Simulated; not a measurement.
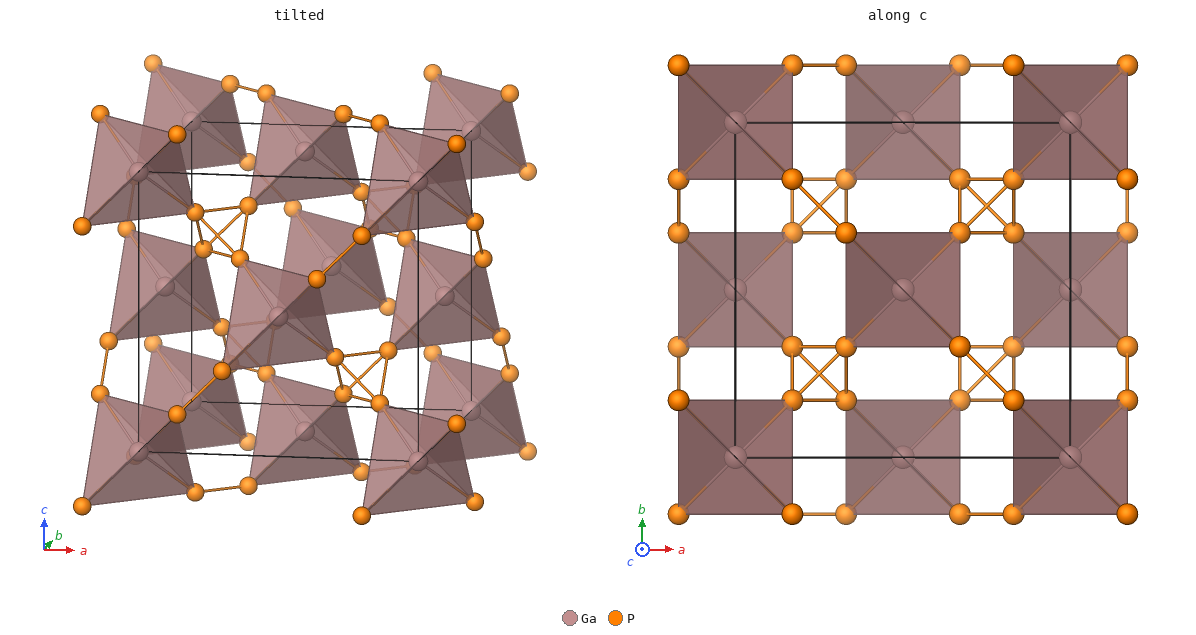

A polyhedral picture of a crystal structure, seen slightly off an axis and along the c axis. Lines trace the edges of the conventional unit cell. Some neighbours outside the box are added. Cell: a = 9.90 Å, b = 9.90 Å, c = 9.90 Å, α = 90.00°, β = 90.00°, γ = 90.00°.

Origin of the cell: a random cell made by a generator, so it need not be a real form of the compound. Earlier steps of the study, as a rule a relaxation of our own, may have changed the cell and positions, so they can lie some per cent off the listed ones. The program was used for an electronic-structure calculation on it.

Caption:

The solid is GaP$_{4}$. Its lattice is face-centred cubic, its space group F-43m (No. 216). With Z = 4, the cell contains 4 Ga, 16 P. The polyhedra are GaP4 tetrahedra; they share no atoms with one another. The neighbours of Ga are four P in a tetrahedral arrangement at about 2.9 Å. The coordination shell of P holds three P and one Ga (about 2.2 Å to P, 2.9 Å to Ga). The bonds build a three-dimensional framework.

Calculation details: unnamed code, DFT PBE, scalar-relativistic, plane waves, PAW; a 420 eV plane-wave basis, k-points about 0.14 Å⁻¹ apart, Gaussian smearing of 0.1 eV, no spin polarisation.

Does it come out as a metal, or with a gap?

No gap: in this calculation bands cross the Fermi level.

List the Bader charges.

Ga +0.39 e; P -0.10 e.

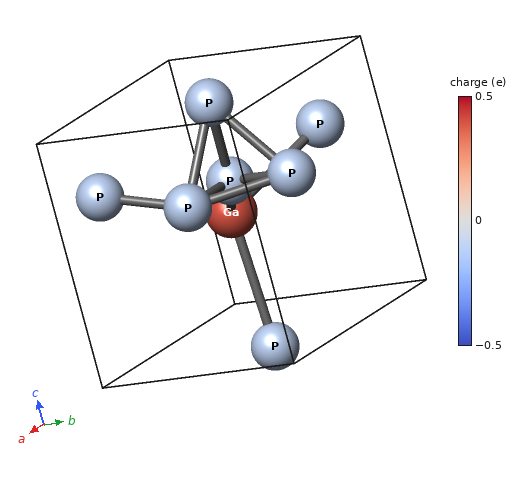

The atoms coloured by those charges. The run's cell of 5 atoms is drawn, so axes and origin can differ from the first picture.

Is this an equilibrium geometry for the method given?

Yes. The largest force is 0.02 eV/Å. The pressure is 0.0 GPa, close to zero.

Cost: the PBE single point behind this (5 atoms in its input) needed 40 s on one thread of AMD EPYC 9R45 (Zen 5), with a peak memory of 0.69 GiB. Launch command: `dft run input.yaml --threads 1 --pin off --max-ram 2560MiB --backend cpu --events-out ev --progress --plain --runs-dir out`. The host was shared, so the time is rough. The program was a development build.
